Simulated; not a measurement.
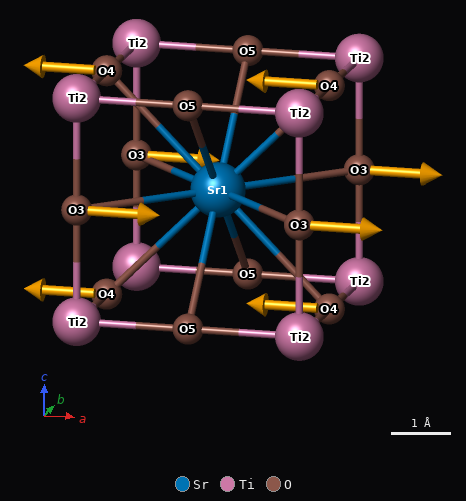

One vibrational mode of solid SrTiO3 (a generated structure) at the zone centre. Displacements are drawn as orange arrows; their common scale and sign are arbitrary. A ball-and-stick model of the cell of the calculation, seen slightly off an axis.

Computed with DFT PBE, scalar-relativistic, plane waves, PAW. (plane-wave cutoff 420 eV; k-point mesh 8 × 8 × 8; occupations fixed; no spin polarisation)

Frequencies are those without the non-analytic (LO–TO) term.

Question: Give the symmetry, activity and frequency of this mode.

Answer: This is the T₂u mode (triply degenerate; one member of the set is drawn) at 28.9 meV, optical level 3 of 4, counted from below (1 lower level is imaginary, so the structure is unstable), silent by symmetry (neither infrared- nor Raman-active). The Sr and Ti atoms stay at rest; atoms of one kind move against one another, with no net shift of their sublattice.

Run time: the PBE phonon run behind this took 12 min (wall time) on one thread of Arm Neoverse V1, with a peak memory of 1.2 GiB. The host was shared, so the time is rough. The program was a development build.
